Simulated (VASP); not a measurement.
Geometry relaxation, with input and output: MoN$_{2}$ (part 2 of 2)

Continued. System: MoN$_{2}$ (3 atoms in the cell). Method: Kohn-Sham DFT of a periodic cell, r2SCAN, VASP PAW PBE potentials, recommended (VASP 6.6.1); cutoff 600 eV, 9×9×9 k-mesh, Gaussian smearing of 0.02 eV. The run did not end well.

Geometry of the input (Å; fractional positions):
```
1.4270  0.8239  5.3127
-1.4270  0.8239  5.3127
0.0000  -1.6478  5.3127
Mo 1.0000  -0.0000  -0.0000
N  0.2580  0.2580  0.2580
N  0.4020  0.4020  0.4020
```

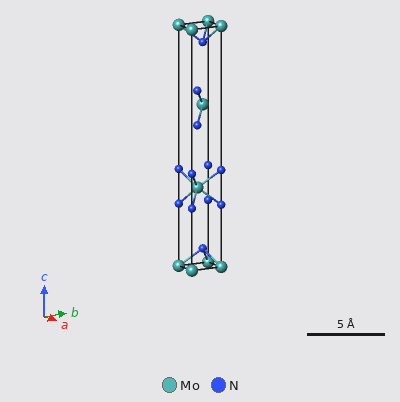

Figure 1. The structure as given in the input (ball-and-stick view of the cell 3 times as large as that of the calculation, set on its symmetry axes, seen slightly off an axis).

## Parts of OUTCAR, continued
```
  FORCE on cell =-STRESS in cart. coord.  units (eV):
  Direction    XX          YY          ZZ          XY          YZ          ZX
  --------------------------------------------------------------------------------------
  -------------------------------------------------------------------------------------
  Total        5.3839157      5.3839157     -0.2345558     -0.0000000      0.0000000      0.0000000
  in kB      230.1747604    230.1747600    -10.0278002     -0.0000000      0.0000000      0.0000000
  external PRESSURE =     150.1072401 kB  Pullay stress =       0.0000000 kB

 VOLUME and BASIS-vectors are now :
 -----------------------------------------------------------------------------
  energy-cutoff  :      600.00
  volume of cell :       37.48
      direct lattice vectors                 reciprocal lattice vectors
     1.427000000  0.823878830  5.312666670     0.350385424  0.202295119  0.062743130
    -1.427000000  0.823878830  5.312666670    -0.350385424  0.202295119  0.062743130
     0.000000000 -1.647757670  5.312666670     0.000000000 -0.404590238  0.062743129

 POSITION                                       TOTAL-FORCE (eV/Angst)
 -----------------------------------------------------------------------------------
      0.00000      0.00000      0.00000         0.000000      0.000000     -0.737077
      0.00000     -0.00000      4.11200         0.000000     -0.000000      0.133557
      0.00000     -0.00000      6.40708         0.000000     -0.000000      0.603519
 -----------------------------------------------------------------------------------
    total drift:                               -0.000000      0.000000      0.000041

  FREE ENERGIE OF THE ION-ELECTRON SYSTEM (eV)
  ---------------------------------------------------
  free  energy   TOTEN  =       -42.8113780302 eV

  energy  without entropy=      -42.8105318574  energy(sigma->0) =      -42.81095494

--------------------------------------- Ionic step        2  -------------------------------------------

 number of electron      24.0000001 magnetization

------------------------ aborting loop because EDIFF is reached ----------------------------------------

  FORCE on cell =-STRESS in cart. coord.  units (eV):
  Direction    XX          YY          ZZ          XY          YZ          ZX
  --------------------------------------------------------------------------------------
  -------------------------------------------------------------------------------------
  Total       -6.6646127     -6.6646127     -5.6822492      0.0000000      0.0000000      0.0000000
  in kB     -242.2443430   -242.2443425   -206.5375406      0.0000000      0.0000001      0.0000000
  external PRESSURE =    -230.3420754 kB  Pullay stress =       0.0000000 kB

 VOLUME and BASIS-vectors are now :
 -----------------------------------------------------------------------------
  energy-cutoff  :      600.00
  volume of cell :       44.08
      direct lattice vectors                 reciprocal lattice vectors
     1.550546989  0.895208717  5.292628007     0.322466848  0.186176322  0.062980684
    -1.550546989  0.895208717  5.292628007    -0.322466848  0.186176322  0.062980684
     0.000000000 -1.790417445  5.292628007     0.000000000 -0.372352643  0.062980684

 POSITION                                       TOTAL-FORCE (eV/Angst)
 -----------------------------------------------------------------------------------
      0.00000     -0.00000     15.84246        -0.000000      0.000000     -0.037600
      0.00000     -0.00000      4.10291         0.000000     -0.000000      2.099182
      0.00000     -0.00000      6.41191        -0.000000      0.000000     -2.061582
 -----------------------------------------------------------------------------------
    total drift:                                0.000000      0.000000      0.000106

  FREE ENERGIE OF THE ION-ELECTRON SYSTEM (eV)
  ---------------------------------------------------
  free  energy   TOTEN  =       -42.6313313206 eV

  energy  without entropy=      -42.6300393705  energy(sigma->0) =      -42.63068535

--------------------------------------- Ionic step        3  -------------------------------------------

 number of electron      24.0000000 magnetization

------------------------ aborting loop because EDIFF is reached ----------------------------------------

  FORCE on cell =-STRESS in cart. coord.  units (eV):
  Direction    XX          YY          ZZ          XY          YZ          ZX
  --------------------------------------------------------------------------------------
  -------------------------------------------------------------------------------------
  Total       -0.2438091     -0.2438091     -2.7122515      0.0000000      0.0000000      0.0000000
  in kB       -9.7518090     -9.7518090   -108.4838723      0.0000000      0.0000001      0.0000000
  external PRESSURE =     -42.6624968 kB  Pullay stress =       0.0000000 kB

 VOLUME and BASIS-vectors are now :
 -----------------------------------------------------------------------------
  energy-cutoff  :      600.00
  volume of cell :       40.06
      direct lattice vectors                 reciprocal lattice vectors
     1.476434046  0.852419590  5.304648731     0.338653800  0.195521863  0.062837966
    -1.476434046  0.852419590  5.304648731    -0.338653800  0.195521863  0.062837966
     0.000000000 -1.704839190  5.304648731     0.000000000 -0.391043725  0.062837965

 POSITION                                       TOTAL-FORCE (eV/Angst)
 -----------------------------------------------------------------------------------
      0.00000     -0.00000     15.89982        -0.000000      0.000000     -0.250482
      0.00000     -0.00000      4.10836         0.000000     -0.000000      0.951322
      0.00000     -0.00000      6.40897        -0.000000      0.000000     -0.700839
 -----------------------------------------------------------------------------------
    total drift:                               -0.000000      0.000000     -0.000014

  FREE ENERGIE OF THE ION-ELECTRON SYSTEM (eV)
  ---------------------------------------------------
  free  energy   TOTEN  =       -42.9882586037 eV

  energy  without entropy=      -42.9868330414  energy(sigma->0) =      -42.98754582

--------------------------------------- Ionic step        4  -------------------------------------------

 number of electron      24.0000000 magnetization

------------------------ aborting loop because EDIFF is reached ----------------------------------------

  FORCE on cell =-STRESS in cart. coord.  units (eV):
  Direction    XX          YY          ZZ          XY          YZ          ZX
  --------------------------------------------------------------------------------------
  -------------------------------------------------------------------------------------
  Total       -0.0086215     -0.0086215      0.1366275      0.0000000     -0.0000000      0.0000000
  in kB       -0.3488382     -0.3488382      5.5281248      0.0000000     -0.0000000      0.0000000
  external PRESSURE =       1.6101495 kB  Pullay stress =       0.0000000 kB

 VOLUME and BASIS-vectors are now :
 -----------------------------------------------------------------------------
  energy-cutoff  :      600.00
  volume of cell :       39.60
      direct lattice vectors                 reciprocal lattice vectors
     1.497564355  0.864619179  5.096937511     0.333875468  0.192763092  0.065398748
    -1.497564355  0.864619179  5.096937511    -0.333875468  0.192763092  0.065398748
     0.000000000 -1.729238369  5.096937511     0.000000000 -0.385526183  0.065398748

 POSITION                                       TOTAL-FORCE (eV/Angst)
 -----------------------------------------------------------------------------------
      0.00000     -0.00000     15.26001        -0.000000      0.000000     -0.030677
      0.00000     -0.00000      3.98757        -0.000000      0.000000     -0.488195
      0.00000     -0.00000      6.13517         0.000000     -0.000000      0.518872
 -----------------------------------------------------------------------------------
    total drift:                               -0.000000      0.000000     -0.000176

  FREE ENERGIE OF THE ION-ELECTRON SYSTEM (eV)
  ---------------------------------------------------
  free  energy   TOTEN  =       -43.0538347574 eV

  energy  without entropy=      -43.0532125894  energy(sigma->0) =      -43.05352367

--------------------------------------- Ionic step        5  -------------------------------------------

 number of electron      24.0000000 magnetization

------------------------ aborting loop because EDIFF is reached ----------------------------------------

  FORCE on cell =-STRESS in cart. coord.  units (eV):
  Direction    XX          YY          ZZ          XY          YZ          ZX
  --------------------------------------------------------------------------------------
  -------------------------------------------------------------------------------------
  Total       -0.0839323     -0.0839323     -0.3304605      0.0000000      0.0000000      0.0000000
  in kB       -3.3888084     -3.3888084    -13.3425093      0.0000000      0.0000000      0.0000000
  external PRESSURE =      -6.7067087 kB  Pullay stress =       0.0000000 kB

 VOLUME and BASIS-vectors are now :
 -----------------------------------------------------------------------------
  energy-cutoff  :      600.00
  volume of cell :       39.68
      direct lattice vectors                 reciprocal lattice vectors
     1.493935018  0.862523781  5.132613942     0.334686579  0.193231386  0.064944166
    -1.493935018  0.862523781  5.132613942    -0.334686579  0.193231386  0.064944166
     0.000000000 -1.725047572  5.132613942     0.000000000 -0.386462773  0.064944166

 POSITION                                       TOTAL-FORCE (eV/Angst)
 -----------------------------------------------------------------------------------
      0.00000     -0.00000     15.36993        -0.000000      0.000000     -0.041131
      0.00000     -0.00000      4.00826        -0.000000      0.000000     -0.254486
      0.00000     -0.00000      6.18223         0.000000     -0.000000      0.295617
 -----------------------------------------------------------------------------------
    total drift:                               -0.000000      0.000000     -0.000009

  FREE ENERGIE OF THE ION-ELECTRON SYSTEM (eV)
  ---------------------------------------------------
  free  energy   TOTEN  =       -43.0577461792 eV

  energy  without entropy=      -43.0570285106  energy(sigma->0) =      -43.05738734

--------------------------------------- Ionic step        6  -------------------------------------------

 number of electron      24.0000000 magnetization

------------------------ aborting loop because EDIFF is reached ----------------------------------------

  FORCE on cell =-STRESS in cart. coord.  units (eV):
  Direction    XX          YY          ZZ          XY          YZ          ZX
  --------------------------------------------------------------------------------------
  -------------------------------------------------------------------------------------
  Total       -0.0896311     -0.0896311     -0.4287620      0.0000000      0.0000000      0.0000000
  in kB       -3.6175060     -3.6175060    -17.3048165      0.0000000      0.0000000      0.0000000
  external PRESSURE =      -8.1799429 kB  Pullay stress =       0.0000000 kB

 VOLUME and BASIS-vectors are now :
 -----------------------------------------------------------------------------
  energy-cutoff  :      600.00
  volume of cell :       39.70
      direct lattice vectors                 reciprocal lattice vectors
     1.493265191  0.862137056  5.139198351     0.334836707  0.193318063  0.064860959
    -1.493265191  0.862137056  5.139198351    -0.334836707  0.193318063  0.064860959
     0.000000000 -1.724274122  5.139198351     0.000000000 -0.386636127  0.064860959

 POSITION                                       TOTAL-FORCE (eV/Angst)
 -----------------------------------------------------------------------------------
      0.00000     -0.00000     15.39021        -0.000000      0.000000     -0.048201
      0.00000     -0.00000      4.01208        -0.000000      0.000000     -0.203570
      0.00000     -0.00000      6.19091         0.000000     -0.000000      0.251771
 -----------------------------------------------------------------------------------
    total drift:                                0.000000      0.000000      0.000011

  FREE ENERGIE OF THE ION-ELECTRON SYSTEM (eV)
  ---------------------------------------------------
  free  energy   TOTEN  =       -43.0578216026 eV

  energy  without entropy=      -43.0571454371  energy(sigma->0) =      -43.05748352

--------------------------------------- Ionic step        7  -------------------------------------------

 number of electron      24.0000000 magnetization

 E-fermi :   5.0825     XC(G=0): -11.4580     alpha+bet :-12.3540

 val. band max:        5.0784819729   @ k =  -0.2222   0.1111   0.1111
 cond. band min:       5.0858237255   @ k =  -0.4444  -0.4444   0.2222
 fundamental gap:      0.0073417527
 Fermi energy:         5.0824679970

 k-point     1 :       0.0000    0.0000    0.0000
  band No.  band energies     occupation
      1     -58.5572      2.00000
      2     -31.9471      2.00000
      3     -31.6151      2.00000
      4     -31.6151      2.00000
      5     -12.0104      2.00000
      6      -8.4654      2.00000
      7      -1.4964      2.00000
      8      -0.1308      2.00000
      9      -0.1308      2.00000
     10       2.0741      2.00000
     11       2.0741      2.00000
     12       5.9258      0.00000
     13       7.2309      0.00000
     14       8.8279      0.00000
     15       8.8279      0.00000
     16       9.9360      0.00000

 k-point     2 :       0.1111    0.0000    0.0000
  band No.  band energies     occupation
      1     -58.5456      2.00000
      2     -31.9275      2.00000
      3     -31.7190      2.00000
      4     -31.6366      2.00000
      5     -11.8140      2.00000
      6      -8.5645      2.00000
      7      -1.3559      2.00000
      8      -0.2503      2.00000
      9       0.1452      2.00000
     10       1.8220      2.00000
     11       1.9480      2.00000
     12       5.9172      0.00000
     13       6.9583      0.00000
     14       8.8493      0.00000
     15       9.2219      0.00000
     16       9.7592      0.00000

 k-point     3 :       0.2222   -0.0000   -0.0000
  band No.  band energies     occupation
      1     -58.5159      2.00000
      2     -31.9753      2.00000
      3     -31.8774      2.00000
      4     -31.6906      2.00000
      5     -11.3353      2.00000
      6      -8.8104      2.00000
      7      -1.3312      2.00000
      8       0.0527      2.00000
      9       0.9005      2.00000
     10       1.2805      2.00000
     11       1.6551      2.00000
     12       5.7219      0.00000
     13       5.9948      0.00000
     14       9.2279      0.00000
     15       9.2798      0.00000
     16       9.6210      0.00000

 k-point     4 :       0.3333    0.0000    0.0000
  band No.  band energies     occupation
      1     -58.4820      2.00000
      2     -32.2561      2.00000
      3     -31.8198      2.00000
      4     -31.7513      2.00000
      5     -10.8324      2.00000
      6      -9.0829      2.00000
      7      -1.3278      2.00000
      8       0.7602      2.00000
      9       0.7677      2.00000
     10       1.3548      2.00000
     11       1.9183      2.00000
     12       5.0288      1.99985
     13       5.4443      0.00000
     14       8.6741      0.00000
     15       9.0176      0.00000
     16      10.0260      0.00000

 k-point     5 :       0.4444   -0.0000   -0.0000
  band No.  band energies     occupation
      1     -58.4598      2.00000
      2     -32.4338      2.00000
      3     -31.7906      2.00000
      4     -31.7818      2.00000
      5     -10.5351      2.00000
      6      -9.2572      2.00000
      7      -1.0229      2.00000
      8       0.4675      2.00000
      9       0.8389      2.00000
     10       1.1650      2.00000
     11       2.7187      2.00000
     12       5.1230      0.00413
     13       5.3112      0.00000
     14       8.0245      0.00000
     15       8.1863      0.00000
     16      10.6004      0.00000

 [... the levels of 18 k-points are left out ...]

 k-point    24 :       0.4444    0.4444    0.0000
  band No.  band energies     occupation
      1     -58.4598      2.00000
      2     -32.4338      2.00000
      3     -31.7906      2.00000
      4     -31.7820      2.00000
      5     -10.5051      2.00000
      6      -9.3129      2.00000
      7      -0.9071      2.00000
      8       0.5206      2.00000
      9       0.9232      2.00000
     10       1.2061      2.00000
     11       2.6472      2.00000
     12       4.8350      2.00000
     13       5.2559      0.00000
     14       8.0430      0.00000
     15       8.1377      0.00000
     16      10.3965      0.00000

 [... further k-points ...]

------------------------ aborting loop because EDIFF is reached ----------------------------------------

  FORCE on cell =-STRESS in cart. coord.  units (eV):
  Direction    XX          YY          ZZ          XY          YZ          ZX
  --------------------------------------------------------------------------------------
  -------------------------------------------------------------------------------------
  Total        0.0045523      0.0045523     -0.4051828      0.0000000      0.0000000      0.0000000
  in kB        0.1853188      0.1853188    -16.4945930      0.0000000      0.0000000      0.0000000
  external PRESSURE =      -5.3746518 kB  Pullay stress =       0.0000000 kB

 VOLUME and BASIS-vectors are now :
 -----------------------------------------------------------------------------
  energy-cutoff  :      600.00
  volume of cell :       39.36
      direct lattice vectors                 reciprocal lattice vectors
     1.492120823  0.861476354  5.102950661     0.335093507  0.193466327  0.065321685
    -1.492120823  0.861476354  5.102950661    -0.335093507  0.193466327  0.065321685
     0.000000000 -1.722952719  5.102950661     0.000000000 -0.386932654  0.065321684

 POSITION                                       TOTAL-FORCE (eV/Angst)
 -----------------------------------------------------------------------------------
      0.00000     -0.00000     15.27915        -0.000000      0.000000     -0.047450
      0.00000     -0.00000      3.97685        -0.000000      0.000000     -0.215852
      0.00000     -0.00000      6.15669         0.000000     -0.000000      0.263302
 -----------------------------------------------------------------------------------
    total drift:                                0.000000      0.000000     -0.000082

  FREE ENERGIE OF THE ION-ELECTRON SYSTEM (eV)
  ---------------------------------------------------
  free  energy   TOTEN  =       -43.0648655226 eV

  energy  without entropy=      -43.0641371810  energy(sigma->0) =      -43.06450135

--------------------------------------- Ionic step        8  -------------------------------------------

 number of electron      24.0000001 magnetization

 Free energy of the ion-electron system (eV)
  ---------------------------------------------------
  ext. energy  EPLUGINS =         0.00000000
  ---------------------------------------------------
  free energy    TOTEN  =       -43.39567359 eV

  energy without entropy =      -43.39475869  energy(sigma->0) =      -43.39521614

------------------------ aborting loop because hard stop was set ---------------------------------------
```

## What the run reported

| quantity | value |
| --- | --- |
| outcome | stopped at the time limit |
| space group (tolerance 0.01 Å) | R3m (160) |
| wall time | 1.5 h |

## Diagnosis

The run was cut off by its time limit, so the output is incomplete.

Hardware used: one MPI rank of Intel Xeon Platinum 8259CL (Skylake/Cascade Lake). The host was shared with other jobs.
